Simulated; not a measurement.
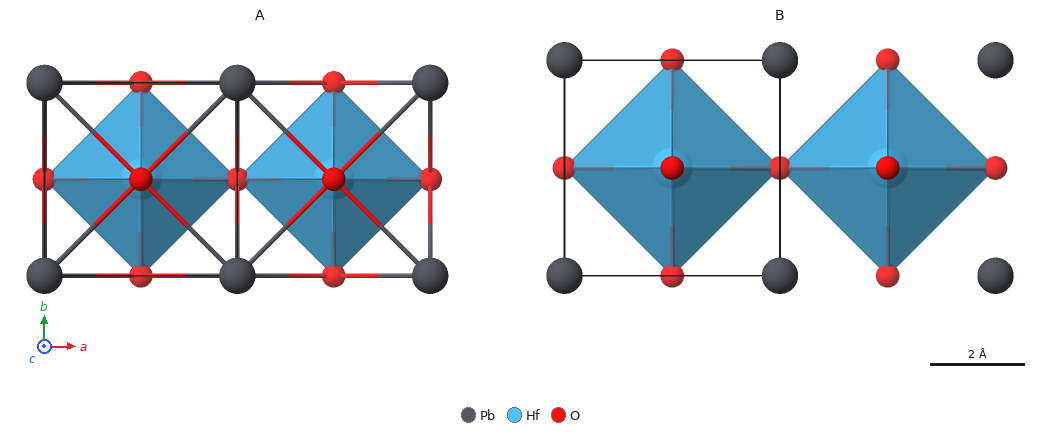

Two geometries of a crystal of HfPbO$_{3}$ (built on the cubic perovskite type), drawn at one scale. One is the start of a relaxation, the other its converged end. A polyhedral model of the cell of the calculation, repeated 2 × 1 × 1 with one cell outlined, seen along the c axis.

Computed with DFT, PBEsol, plane waves, PAW. Set-up: plane-wave cutoff 420 eV; k-point mesh 4 × 4 × 4; occupations fermi dirac; smearing width 0.03 eV; no spin polarisation; cell and atoms relaxed; force threshold 0.01 eV/Å; at most 120 steps.

Which geometry has the lower energy?

Structure A is the relaxed one. After 5 accepted moves (7 points after the start) the energy has fallen by 3.274 eV per cell of the calculation. All forces vanish by symmetry, so only the cell relaxes. Pressure: −28.09 GPa at the start and 0.00 GPa at the end. At 2 points the geometry stayed and the basis and grid were re-selected for the new cell (energy shift of 21.4 meV per cell of the calculation at most each time). The atoms keep their places relative to the cell (all moves are under 0.005 Å). The drawn cell changes as follows: a = b = c 4.603 → 4.119 Å (−10.5 %); the volume changes by −28.3 %. Some distances before and after: O–Pb 3.255 → 2.913 Å, Hf–O 2.301 → 2.060 Å. The space group stays Pm-3m (No. 221).

Cost: the PBEsol relaxation behind this (5 atoms in its input) needed 6.3 s of wall time on 2 threads of AMD EPYC 7R13 (Zen 3), with a peak memory of 0.55 GiB. Launch command: `dft run input.yaml --threads 2 --pin off --max-ram 29491MiB --backend cpu --events-out ev --progress --plain --runs-dir out`. The host was shared, and the program was a development build.
